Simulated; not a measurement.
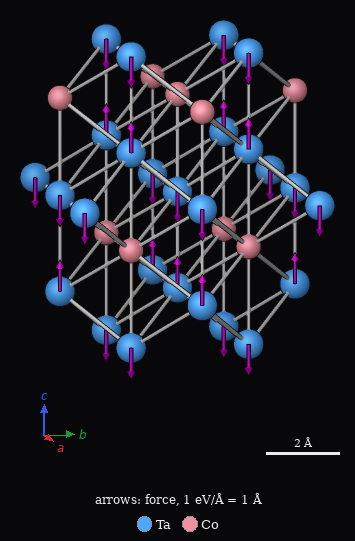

Starting geometry of solid Ta₂Co (built on the MoSi2 (C11b)_139 type) (coarse preliminary run) with the computed forces as purple arrows. Style: ball-and-stick. Shown: the atoms within 5.0 Å of the atom that moves most (axes of the conventional cell (2 times the calculation's cell)), slightly off an axis. Lengths and directions refer to the drawn axes.

Case: MoSi2 (C11b) type (I4/mmm, No. 139).

Level of theory: DFT PBE, scalar-relativistic, plane waves, PAW. (plane-wave cutoff 420 eV; k-point mesh 8 × 8 × 8; occupations gaussian; smearing width 0.1 eV; collinear spin; cell and atoms relaxed; force threshold 0.04 eV/Å; at most 70 steps)

### What follows when this structure is relaxed?

It isn't relaxed: the largest force vector, on Ta atoms, is 0.90 eV/Å. The atoms end up moving mostly along the starting forces (cosine between the two patterns 1.00). The largest moves relative to the cell, 0.077 Å, are those of Ta atoms. Co stays in place. Cell: a = b 3.327 → 3.145 Å (−5.5 %), c 8.162 → 9.662 Å (+18.4 %). Volume +5.8 %. Some distances before and after: Co–Ta 2.734 → 3.314 Å, Ta–Ta 2.693 → 3.034 Å, Ta–Ta 3.327 → 3.145 Å, Ta–Ta 2.731 → 2.859 Å. The space group stays I4/mmm (No. 139). Over 7 accepted moves (9 points after the start) the energy falls by 209 meV per atom. Largest force component: 0.9 eV/Å at the start, 0.0096 eV/Å at the end. Pressure: 11.41 GPa at the start and −0.09 GPa at the end. The SCF was repeated twice at an unchanged geometry on a basis and grid sized afresh for the cell, which shifted the energy by 9.4 meV per atom at most.

Timing: the PBE cell relaxation behind this (3 atoms in its input) took 2.1 min of wall time on one thread of Arm Neoverse V1, with a peak memory of 0.42 GiB. Command: `dft run input.yaml --threads 1 --pin off --max-ram 2560MiB --backend cpu --events-out ev --progress --plain --runs-dir out`. The host was shared, so the time is rough. The program was a development build.
